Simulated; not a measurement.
Geometry relaxation, with input and output: MoTe$_{2}$ (part 2 of 2)

MoTe$_{2}$ (slab, 3 atoms in the cell); DFT PBE, scalar-relativistic, plane waves, PAW, no spin polarisation; cutoff 420 eV, 12×12×1 k-mesh, Gaussian smearing of 0.02 eV.

Geometry of the input (Å; fractional positions):
```
3.5846  0.0000  0.0000
-1.7923  3.1043  0.0000
0.0000  0.0000  18.0000
Mo 0.3333  0.6667  0.5000
Te 0.6667  0.3333  0.5977
Te 0.6667  0.3333  0.4023
```

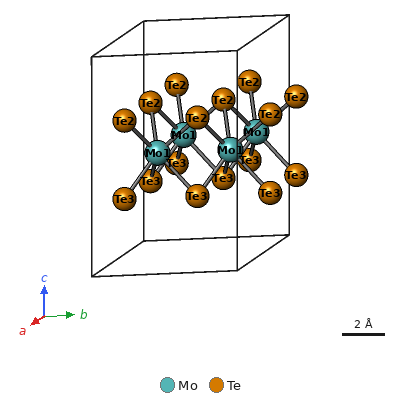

**Figure 1.** The geometry at step 2 of the log (ball-and-stick view of the 2 × 2 repeat of the cell, with the vacuum cut short, seen slightly off an axis; bonded neighbours outside the cell are drawn too; atoms are numbered from 1 in the order of the input).

## Log, continued
```
Crystal: 3 atoms, lattice volume = 337.998 Å³
Basis set: ecut = 420 eV, 6529 PW (Γ), exchange–correlation on 48×48×432 points (8 copies of the dense FFT grid, shifted against one another)
iter 1 solved again at ethr=2.09e-4 eV; its pass at ethr=3.10e-3 eV (dr2=9.62e-2 eV) is discarded
SCF iter   1: F=—  HF=-18916.743431 eV  |F-HF|=—  |Δ(HF+E_count)|=         —  Δρ=4.22e-3  dr2=9.66e-2  ethr=2.09e-4  ⟨swp⟩=2.2  Hψ=4122  notcnv=0
preconditioner: auto → Resta (q_TF=auto, 1.957 Å⁻¹)  ε∞=2.5  [insulator: Δε(μ)=1.032 eV  Ē_g=7.092 eV  σ=0.020 eV  W_gap=1.00  n_scr=18 (ndim 8)  ℏωp=8.6 eV  f_vac=0.749  D(μ)=0.00/eV (n_scr^D=0)  ε∞_Penn≈2.5  vacuum switching on, ρ_ref=3.6e-3 e/Å³]
SCF iter   2: F=—  HF=-18916.748770 eV  |F-HF|=—  |Δ(HF+E_count)|=   5.34e-3  Δρ=4.15e-3  dr2=1.83e-1  ethr=2.09e-4  ⟨swp⟩=3.8  Hψ=967  notcnv=0
SCF iter   3: F=—  HF=-18916.729997 eV  |F-HF|=—  |Δ(HF+E_count)|=   1.88e-2  Δρ=1.59e-3  dr2=8.40e-3  ethr=2.09e-4  ⟨swp⟩=3.3  Hψ=949  notcnv=0  defer=5
SCF iter   4: F=—  HF=-18916.728805 eV  |F-HF|=—  |Δ(HF+E_count)|=   1.19e-3  Δρ=4.01e-4  dr2=3.22e-4  ethr=1.83e-5  ⟨swp⟩=2.7  Hψ=923  notcnv=0  defer=17
SCF iter   5: F=—  HF=-18916.728786 eV  |F-HF|=—  |Δ(HF+E_count)|=   1.93e-5  Δρ=7.14e-5  dr2=2.24e-5  ethr=7.00e-7  ⟨swp⟩=3.2  Hψ=966  notcnv=0  defer=17
SCF iter   6: F=—  HF=-18916.728805 eV  |F-HF|=—  |Δ(HF+E_count)|=   1.86e-5  Δρ=2.46e-5  dr2=3.44e-6  ethr=4.87e-8  ⟨swp⟩=3.3  Hψ=961  notcnv=0  defer=17
SCF iter   7: F=—  HF=-18916.728891 eV  |F-HF|=—  |Δ(HF+E_count)|=   8.67e-5  Δρ=4.83e-6  dr2=1.17e-7  ethr=7.47e-9  ⟨swp⟩=2.9  Hψ=839  notcnv=0  defer=17
SCF iter   8: F=—  HF=-18916.728891 eV  |F-HF|=—  |Δ(HF+E_count)|=   5.27e-8  Δρ=9.43e-7  dr2=4.21e-9  ethr=2.55e-10  ⟨swp⟩=3.5  Hψ=1105  notcnv=0  defer=17
SCF iter   9: F=—  HF=-18916.728891 eV  |F-HF|=—  |Δ(HF+E_count)|=   9.66e-9  Δρ=2.97e-7  dr2=4.46e-10  ethr=9.15e-12  ⟨swp⟩=3.5  Hψ=1132  notcnv=0  defer=17
SCF iter  10: F=—  HF=-18916.728891 eV  |F-HF|=—  |Δ(HF+E_count)|=  6.26e-10  Δρ=9.14e-8  dr2=3.85e-11  ethr=1.00e-12  ⟨swp⟩=3.4  Hψ=1135  notcnv=0  defer=17
SCF iter  11: F=—  HF=-18916.728891 eV  |F-HF|=—  |Δ(HF+E_count)|=  2.91e-11  Δρ=2.68e-8  dr2=4.56e-12  ethr=1.00e-12  ⟨swp⟩=1.6  Hψ=558  notcnv=0  defer=17
SCF iter  12: F=-18916.728891 eV  HF=-18916.728891 eV  |F-HF|=4.73e-11  |Δ(HF+E_count)|=  2.91e-11  Δρ=1.08e-8  dr2=1.04e-12  ethr=1.00e-12  ⟨swp⟩=16.7  Hψ=3613  notcnv=0
SCF 3 converged in 12 iterations: F = -18916.728891 eV  dr2 = 1.04e-12
relax step   3: F+E_penalty+E_count = -18916.72889138 eV  Δ(F+E_penalty+E_count) = -2.493e-2 eV  max|allowed force component| = 9.794e-2 eV/Å  Δτ_max = 0.0561 Å  P = -0.271 N/m  Ω = 337.998 Å³  energy of the carried Pulay correction = +2.152e-4 eV  fix = [c, alpha, beta]  reactions: c -0.000 N/m  (12 SCF iters, accepted)
Crystal: 3 atoms, lattice volume = 337.696 Å³
iter 1 solved again at ethr=8.68e-7 eV; its pass at ethr=3.10e-3 eV (dr2=3.99e-4 eV) is discarded
SCF iter   1: F=—  HF=-18916.729607 eV  |F-HF|=—  |Δ(HF+E_count)|=         —  Δρ=2.37e-4  dr2=3.77e-4  ethr=8.68e-7  ⟨swp⟩=3.0  Hψ=3330  notcnv=0
preconditioner: auto → Resta (q_TF=auto, 1.957 Å⁻¹)  ε∞=2.4  [insulator: Δε(μ)=1.074 eV  Ē_g=7.152 eV  σ=0.020 eV  W_gap=1.00  n_scr=18 (ndim 8)  ℏωp=8.6 eV  f_vac=0.748  D(μ)=0.00/eV (n_scr^D=0)  ε∞_Penn≈2.4  vacuum switching on, ρ_ref=3.7e-3 e/Å³]
SCF iter   2: F=—  HF=-18916.729645 eV  |F-HF|=—  |Δ(HF+E_count)|=   3.79e-5  Δρ=2.68e-4  dr2=7.94e-4  ethr=8.19e-7  ⟨swp⟩=3.0  Hψ=812  notcnv=0
SCF iter   3: F=—  HF=-18916.729560 eV  |F-HF|=—  |Δ(HF+E_count)|=   8.54e-5  Δρ=7.92e-5  dr2=1.76e-5  ethr=8.19e-7  ⟨swp⟩=2.8  Hψ=730  notcnv=0
SCF iter   4: F=—  HF=-18916.729667 eV  |F-HF|=—  |Δ(HF+E_count)|=   1.07e-4  Δρ=1.48e-5  dr2=4.21e-7  ethr=3.82e-8  ⟨swp⟩=3.5  Hψ=937  notcnv=0
SCF iter   5: F=-18916.729667 eV  HF=-18916.729667 eV  |F-HF|=2.17e-8  |Δ(HF+E_count)|=   5.26e-8  Δρ=3.63e-6  dr2=3.68e-8  ethr=6.52e-10  ⟨swp⟩=18.1  Hψ=5491  notcnv=0
SCF 4 converged in 5 iterations: F = -18916.729667 eV  dr2 = 3.68e-8
relax step   4: F+E_penalty+E_count = -18916.72966728 eV  Δ(F+E_penalty+E_count) = -7.759e-4 eV  max|allowed force component| = 9.135e-3 eV/Å  Δτ_max = 0.0062 Å  P = -0.055 N/m  Ω = 337.696 Å³  energy of the carried Pulay correction = +2.281e-4 eV  fix = [c, alpha, beta]  reactions: c -0.000 N/m  (5 SCF iters, dr2 threshold 3.00e-7 eV, accepted)
Crystal: 3 atoms, lattice volume = 337.480 Å³
iter 1 solved again at ethr=2.16e-8 eV; its pass at ethr=3.10e-3 eV (dr2=9.95e-6 eV) is discarded
SCF iter   1: F=—  HF=-18916.729584 eV  |F-HF|=—  |Δ(HF+E_count)|=         —  Δρ=2.74e-5  dr2=9.98e-6  ethr=2.16e-8  ⟨swp⟩=3.2  Hψ=3659  notcnv=0
preconditioner: auto → Resta (q_TF=auto, 1.957 Å⁻¹)  ε∞=2.4  [insulator: Δε(μ)=1.078 eV  Ē_g=7.158 eV  σ=0.020 eV  W_gap=1.00  n_scr=18 (ndim 8)  ℏωp=8.6 eV  f_vac=0.747  D(μ)=0.00/eV (n_scr^D=0)  ε∞_Penn≈2.4  vacuum switching on, ρ_ref=3.7e-3 e/Å³]
SCF iter   2: F=—  HF=-18916.729607 eV  |F-HF|=—  |Δ(HF+E_count)|=   2.24e-5  Δρ=4.34e-5  dr2=2.09e-5  ethr=2.16e-8  ⟨swp⟩=3.1  Hψ=768  notcnv=0
SCF iter   3: F=—  HF=-18916.729601 eV  |F-HF|=—  |Δ(HF+E_count)|=   6.35e-6  Δρ=6.94e-6  dr2=2.72e-7  ethr=2.16e-8  ⟨swp⟩=2.7  Hψ=717  notcnv=0
SCF iter   4: F=—  HF=-18916.729692 eV  |F-HF|=—  |Δ(HF+E_count)|=   9.13e-5  Δρ=1.83e-6  dr2=8.99e-9  ethr=5.91e-10  ⟨swp⟩=3.5  Hψ=1025  notcnv=0
SCF iter   5: F=-18916.729692 eV  HF=-18916.729692 eV  |F-HF|=1.67e-9  |Δ(HF+E_count)|=   5.23e-9  Δρ=4.06e-7  dr2=4.40e-10  ethr=1.13e-11  ⟨swp⟩=14.1  Hψ=4479  notcnv=0
SCF 5 converged in 5 iterations: F = -18916.729692 eV  dr2 = 4.40e-10
relax step   5: F+E_penalty+E_count = -18916.72969179 eV  Δ(F+E_penalty+E_count) = -2.451e-5 eV  max|allowed force component| = 3.129e-4 eV/Å  Δτ_max = 0.0003 Å  P = -0.004 N/m  Ω = 337.480 Å³  energy of the carried Pulay correction = +2.372e-4 eV  fix = [c, alpha, beta]  reactions: c -0.000 N/m  (5 SCF iters, dr2 threshold 5.22e-9 eV, accepted)
Initial wavefunctions: pseudopotential atomic-orbital guess (no wavefunctions were taken with the density)
iter 1 solved again at ethr=8.81e-8 eV; its pass at ethr=3.10e-3 eV (dr2=4.05e-5 eV) is discarded
SCF iter   1: F=—  HF=-18916.729342 eV  |F-HF|=—  |Δ(HF+E_count)|=         —  Δρ=1.05e-5  dr2=5.31e-8  ethr=8.81e-8  ⟨swp⟩=7.2  Hψ=6627  notcnv=0
SCF iter   2: F=—  HF=-18916.729449 eV  |F-HF|=—  |Δ(HF+E_count)|=   1.07e-4  Δρ=5.25e-6  dr2=1.50e-8  ethr=1.15e-10  ⟨swp⟩=4.5  Hψ=1573  notcnv=0
SCF iter   3: F=—  HF=-18916.729449 eV  |F-HF|=—  |Δ(HF+E_count)|=   2.50e-8  Δρ=2.17e-6  dr2=4.35e-8  ethr=3.26e-11  ⟨swp⟩=2.9  Hψ=1079  notcnv=0
SCF iter   4: F=—  HF=-18916.729449 eV  |F-HF|=—  |Δ(HF+E_count)|=   4.31e-9  Δρ=8.15e-7  dr2=1.82e-9  ethr=3.26e-11  ⟨swp⟩=3.0  Hψ=836  notcnv=0
SCF iter   5: F=—  HF=-18916.729449 eV  |F-HF|=—  |Δ(HF+E_count)|=  5.35e-10  Δρ=1.62e-7  dr2=2.57e-11  ethr=3.96e-12  ⟨swp⟩=3.5  Hψ=1005  notcnv=0
SCF iter   6: F=—  HF=-18916.729449 eV  |F-HF|=—  |Δ(HF+E_count)|=  4.37e-11  Δρ=3.49e-8  dr2=7.84e-12  ethr=1.00e-12  ⟨swp⟩=2.0  Hψ=696  notcnv=0
SCF iter   7: F=-18916.729449 eV  HF=-18916.729449 eV  |F-HF|=1.60e-10  |Δ(HF+E_count)|=  2.55e-11  Δρ=7.62e-9  dr2=3.05e-13  ethr=1.00e-12  ⟨swp⟩=11.8  Hψ=3452  notcnv=0
SCF 6 converged in 7 iterations: F = -18916.729449 eV  dr2 = 3.05e-13
relax step   6: F+E_penalty+E_count = -18916.72944915 eV  Δ(F+E_penalty+E_count) = +2.426e-4 eV  max|allowed force component| = 3.558e-4 eV/Å  Δτ_max = 0.0000 Å  P = -0.004 N/m  Ω = 337.480 Å³  fix = [c, alpha, beta]  reactions: c -0.000 N/m  stress off target by 3.55e-3 N/m on what of the cell is left free  SCF on the basis re-selected at this cell (its energy is not comparable with the rows above)  (7 SCF iters)
basis re-selected at this cell: Δ(F+E_penalty+E_count) = +2.426e-4 eV, ΔP = +0.000 N/m vs the last step (what re-selecting the basis moved, of the pressure what is left beyond the Pulay correction that the steps carried, after the strain that the cell walked since its last selection, with what the two solves' SCF thresholds leave and, on support functions, any second-order correction that the steps lacked; it is no measure of the basis error at this ecutwfc). This SCF's stress stands 3.55e-3 N/m from its target on what of the cell is left free (relax.cell.stress_2d_tol is 2.00e-2 N/m) and its largest allowed force component is 3.56e-4 eV/Å (relax.f_tol is 5.00e-3 eV/Å): within both
SCF converged after 7 iterations
Free energy (F): -18916.729449 eV
Harris-Foulkes:  -18916.729449 eV  (|F-HF|=1.60e-10)
Internal energy: -18916.729449 eV  (E = F + TS)
E sigma→0 (E₀):  -18916.729449 eV
Fermi energy:    -4.330461 eV
--- Per-component energies (eV) ---
  E_band       = -1360.366134
  E_kinetic    = 802.727486
  E_local      = -106026.295257  (includes V_loc(G=0)·N_el)
  E_nonlocal   = -476.425806
  E_hartree    = 52840.981404
  E_xc         = -431.952960
  E_vxc        = -437.155339  (∫ρ·V_xc dr)
  E_paw        = -12526.919595  (= ΣΔE_a)
  E_vpaw       = -905.179679  (= ΣTr[D̂ρ^β])
  E_aug_tail   = -0.000324  (compensation charges beyond the density's cutoff)
  E_ewald      = 46901.155602
  E_smearing   = -0.000000  (= −TS)
  E_closure    = 0.000000  (closes the sum)
  Σ components = -18916.729449   (vs F -18916.729449, Δ=0.00e0)
--- Forces (eV/Å), atoms counted from 1 ---
  atom   1  Mo     0.00000000    -0.00000000     0.00000000
  atom   2  Te    -0.00000000     0.00000000     0.00035581
  atom   3  Te    -0.00000000     0.00000000    -0.00035581
  max |Σ_I F_I| component: 6.94e-18 eV/Å
--- 2D stress c σ (N/m, compression-positive) ---
       -0.003554      -0.000000      -0.000000
       -0.000000      -0.003554       0.000000
        0.000000       0.000000       0.000000
  P = ½ c Tr σ = -0.0036 N/m
--- Band table (eV; the first three rows and the last of 19) ---
  k-point 0: bands = ["-65.5608", "-41.3801", "-41.3801", "-41.3699", "-41.3699", "-41.3109", "-41.3109", "-41.3004", "-41.3004", "-41.2866", "-41.2780", "-39.7031", "-39.5775", "-39.5775", "-17.4034", "-16.4738", "-9.7843", "-6.5766", "-6.5070", "-6.5070", "-5.7407", "-5.7407", "-5.3196", "-1.8303 (-1.8303°)", "-1.8303 (-1.8303°)", "-1.5600", "-1.5600", "-0.6888"]
  k-point 1: bands = ["-65.5603", "-41.3795", "-41.3787", "-41.3708", "-41.3687", "-41.3115", "-41.3112", "-41.3021", "-41.3005", "-41.2861", "-41.2773", "-39.6989", "-39.5859", "-39.5790", "-17.3100", "-16.4088", "-9.6810", "-6.7626", "-6.7187", "-6.4301", "-5.8661", "-5.6522", "-5.3288", "-2.2164", "-2.1009", "-1.7617 (-1.7617°)", "-1.7488", "-0.5171"]
  k-point 2: bands = ["-65.5588", "-41.3777", "-41.3747", "-41.3736", "-41.3653", "-41.3130", "-41.3118", "-41.3067", "-41.3008", "-41.2846", "-41.2754", "-39.6875", "-39.6089", "-39.5832", "-17.0390", "-16.2204", "-9.3951", "-7.2861", "-7.1716", "-6.2123", "-6.1740", "-5.6897", "-5.4112", "-2.9222", "-2.7117", "-2.2285", "-1.5703", "-0.2027"]
  k-point 18: bands = ["-65.5520", "-41.3824", "-41.3633", "-41.3593", "-41.3588", "-41.3294", "-41.3189", "-41.3055", "-41.3055", "-41.2803", "-41.2669", "-39.6804", "-39.6411", "-39.6339", "-15.1861", "-14.9594", "-9.3083", "-9.1766", "-8.6151", "-7.7807", "-7.7757", "-6.5920", "-4.8693", "-3.7916", "-2.9894", "-2.3723", "-0.8671", "0.2070"]
  ° read free of the cell's end (the report's vacuum.weakly_bound_levels)
--- Relaxed structure (5 steps of the walk, 4 accepted, 1 SCFs on fresh bases) ---
  F+E_penalty+E_count = -18916.72944915 eV   max|allowed force component| = 3.558e-4 eV/Å   (the final SCF, on the basis selected at the relaxed cell)
  cell:  # Å, volume = 337.4801 Å³
    - [3.5550964550003012, 0.0, 0.0]
    - [-1.7775482275001506, 3.078803842934262, 0.0]
    - [0.0, 0.0, 30.83293192]
  atoms:
    - { symbol: Mo, position: [0.33333333333333337, 0.6666666666666666, 0.29189569202668286] }
    - { symbol: Te, position: [0.6666666666666665, 0.33333333333333337, 0.3505301910689731] }
    - { symbol: Te, position: [0.6666666666666665, 0.33333333333333337, 0.23326119298439268] }
```

## Trajectory as extended XYZ (Å, eV, eV/Å), 6 frames, from step=1 to step=6
```
3
Lattice="3.5846 0.0000 0.0000 -1.7923 3.1043 0.0000 0.0000 0.0000 30.8329" Properties=species:S:1:pos:R:3:forces:R:3 step=1 energy=-18916.70396
Mo    0.0000    2.0696    9.0000    0.0000   0.0000   0.0000
Te    1.7923    1.0348   10.7582    0.0000   0.0000   0.5430
Te    1.7923    1.0348    7.2418    0.0000   0.0000  -0.5430
3
Lattice="3.5280 0.0000 0.0000 -1.7640 3.0553 0.0000 0.0000 0.0000 30.8329" Properties=species:S:1:pos:R:3:forces:R:3 step=2 energy=-18916.54926 accepted=F
Mo    0.0000    2.0369    9.0000    0.0000   0.0000   0.0000
Te    1.7640    1.0184   10.9399    0.0000   0.0000  -1.3685
Te    1.7640    1.0184    7.0601    0.0000   0.0000   1.3685
3
Lattice="3.5578 0.0000 0.0000 -1.7789 3.0812 0.0000 0.0000 0.0000 30.8329" Properties=species:S:1:pos:R:3:forces:R:3 step=3 energy=-18916.72889
Mo    0.0000    2.0541    9.0000    0.0000   0.0000   0.0000
Te    1.7789    1.0271   10.8143    0.0000   0.0000  -0.0979
Te    1.7789    1.0271    7.1857    0.0000   0.0000   0.0979
3
Lattice="3.5562 0.0000 0.0000 -1.7781 3.0798 0.0000 0.0000 0.0000 30.8329" Properties=species:S:1:pos:R:3:forces:R:3 step=4 energy=-18916.72967
Mo    0.0000    2.0532    9.0000    0.0000   0.0000   0.0000
Te    1.7781    1.0266   10.8082    0.0000   0.0000  -0.0091
Te    1.7781    1.0266    7.1918    0.0000   0.0000   0.0091
3
Lattice="3.5551 0.0000 0.0000 -1.7775 3.0788 0.0000 0.0000 0.0000 30.8329" Properties=species:S:1:pos:R:3:forces:R:3 step=5 energy=-18916.72969
Mo    0.0000    2.0525    9.0000    0.0000   0.0000   0.0000
Te    1.7775    1.0263   10.8079    0.0000   0.0000   0.0003
Te    1.7775    1.0263    7.1921    0.0000   0.0000  -0.0003
3
Lattice="3.5551 0.0000 0.0000 -1.7775 3.0788 0.0000 0.0000 0.0000 30.8329" Properties=species:S:1:pos:R:3:forces:R:3 step=6 energy=-18916.72945
Mo    0.0000    2.0525    9.0000    0.0000   0.0000   0.0000
Te    1.7775    1.0263   10.8079    0.0000   0.0000   0.0004
Te    1.7775    1.0263    7.1921    0.0000   0.0000  -0.0004
```

## Summary

```json
{"quantity": "outcome", "value": "converged"}
{"quantity": "electrons treated", "value": "46"}
{"quantity": "free energy", "value": "−18916.7294 eV"}
{"quantity": "Fermi energy", "value": "−4.330 eV"}
{"quantity": "gap on the k-point mesh", "value": "1.08 eV"}
{"quantity": "final volume", "value": "337.48 Å³"}
{"quantity": "largest force (length of the vector) at the end", "value": "under 0.001 eV/Å"}
{"quantity": "hardware", "value": "4 threads of Intel Xeon (Granite Rapids), 32 GiB of memory available, shared host"}
{"quantity": "wall time", "value": "20 s (CPU time 73 s)"}
{"quantity": "peak memory", "value": "0.75 GiB"}
```
